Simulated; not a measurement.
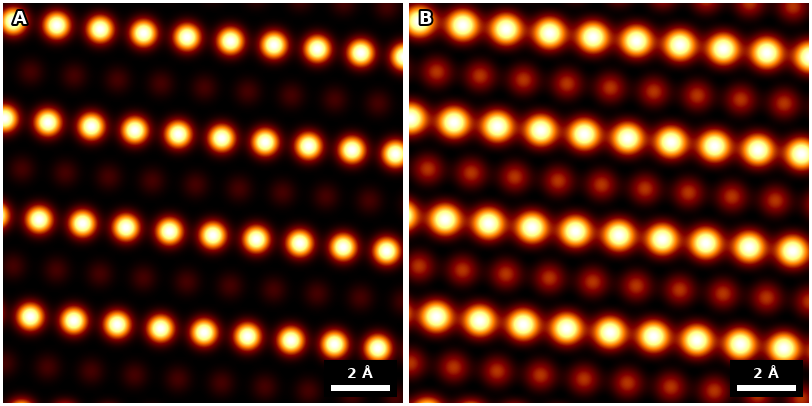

Two simulated images of the same area of InP (Pm-3m, No. 221) along [210], with a probe of 0.76 Å. One is incoherent Z contrast (Z^1.7 per atom), the other the projected potential of neutral atoms blurred by the probe (iDPC-like, thin sample). Brightness is counted from the darkest point of the image. Structure: the input geometry of a calculation; the starting structure was generated, so it need not be a known form of this composition.

Question: Which panel is which, and how can one tell?

Answer: A is the Z-contrast image and B the potential image. The columns of 1 P per repeat reach about 13 % of the brightest peak (1 In) in A but about 35 % in B, mainly since the potential grows much more slowly with atomic number.

Time and hardware: the PBE single point behind this (2 atoms in its input) took 2.3 s of wall time on 4 threads (processor not recorded). The program was a development build.
